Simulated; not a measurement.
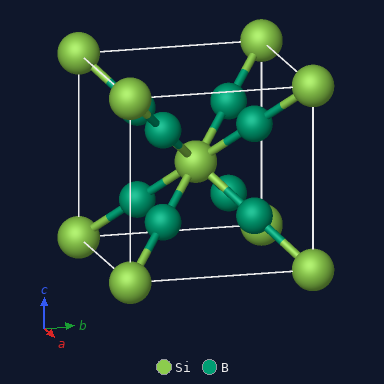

The figure gives a ball-and-stick picture of the atoms, viewed slightly off an axis. Lines trace the edges of the conventional unit cell. Cell: a = 4.54 Å, b = 4.54 Å, c = 4.54 Å, α = 90.00°, β = 90.00°, γ = 90.00°.

The model was built from a structure type filled with these elements by a generator (whether the compound takes this form wasn't checked). Earlier steps of the study may have refined or changed the cell and positions. It went into a calculation with the program.

Q: In words:

A: The material is SiB₄. Its lattice is body-centred cubic, its space group Im-3m (No. 229). In the cell are 2 Si, 8 B, which makes 2 formula units. About every Si there are eight B in a cubic arrangement at about 2.0 Å. The coordination shell of B holds two Si in a linear arrangement at about 2.0 Å. The bonds build a three-dimensional framework.

All computed values are from the program, DFT PBE, scalar-relativistic, plane waves, PAW. Settings: an energy cutoff of 420 eV, k-points about 0.16 Å⁻¹ apart, Gaussian smearing of 0.1 eV, no spin polarisation.

Q: Classify it as metallic or gapped, with the value.

A: A metal: bands cross the Fermi level.

Q: What does a Bader analysis give?

A: Si +2.67 e; B -0.67 e.

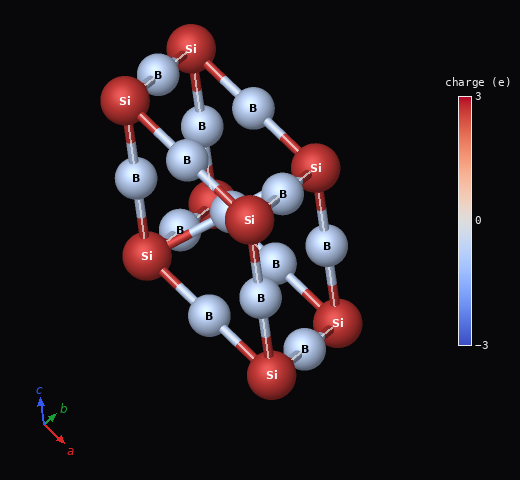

The atoms coloured by those charges. The run's cell of 5 atoms is drawn, so axes and origin can differ from the first picture.

Q: Is the structure relaxed at this level of theory?

A: Yes. All forces vanish to within 0.01 eV/Å. The pressure is 0.0 GPa, close to zero.

Run time: the PBE single point behind this (5 atoms in its input) needed 40 s of wall time on one thread of Arm Neoverse V2, with a peak memory of 0.4 GiB. The command was `dft run input.yaml --threads 1 --pin off --max-ram 2048MiB --backend cpu --events-out ev --progress --plain --runs-dir out`. The host was shared, and the program was a development build.
